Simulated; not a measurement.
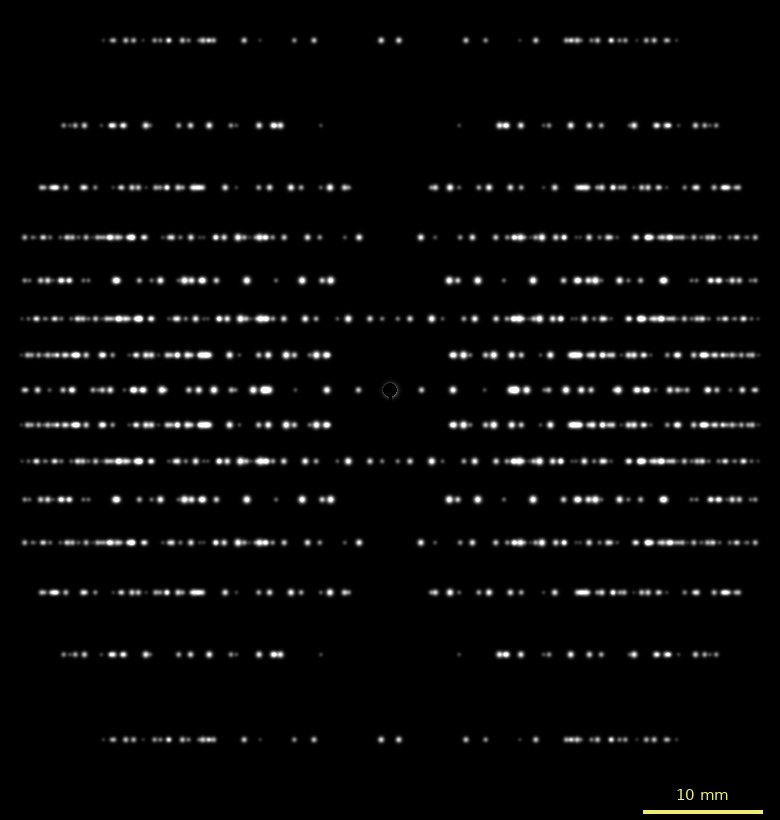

Simulated X-ray rotation photograph: Mo Kα radiation (λ = 0.7107 Å), cylindrical film of radius 28.65 mm unrolled, rotation axis vertical and normal to the beam, kinematic intensities without Lorentz or polarisation factors, the film spanning ±63° about the beam; spots down to d = 0.67 Å.

### Measure the layer lines and find the identity period along the axis.

The first layer line lies 3.0 mm from the equator, so tan ν = 0.103, sin ν = 0.103 and the period is λ/sin ν = 6.93 Å. Further lines follow at 6.0, 9.3, 12.9, 17.1, 22.4, 29.5 mm.

The crystal is RbLuS2, space group R-3m (No. 166), a = 4.002 Å, c = 22.987 Å (hexagonal axes). Structure: coordinates from a relaxation with DFT, PAW plane waves, pbe; the starting structure was generated, so it need not be a known form of this composition.

### About which axis was it rotated?

About [210] (or an equivalent direction), whose length in the conventional cell is 6.931 Å.

Cost: the run behind this (4 atoms in its input) took 49 s on 2 threads (processor not recorded). Command: `dft run input.yaml --threads 2 --pin off --max-ram 3584MiB --backend cpu --events-out ev --progress --plain --runs-dir out`. The program was a development build.
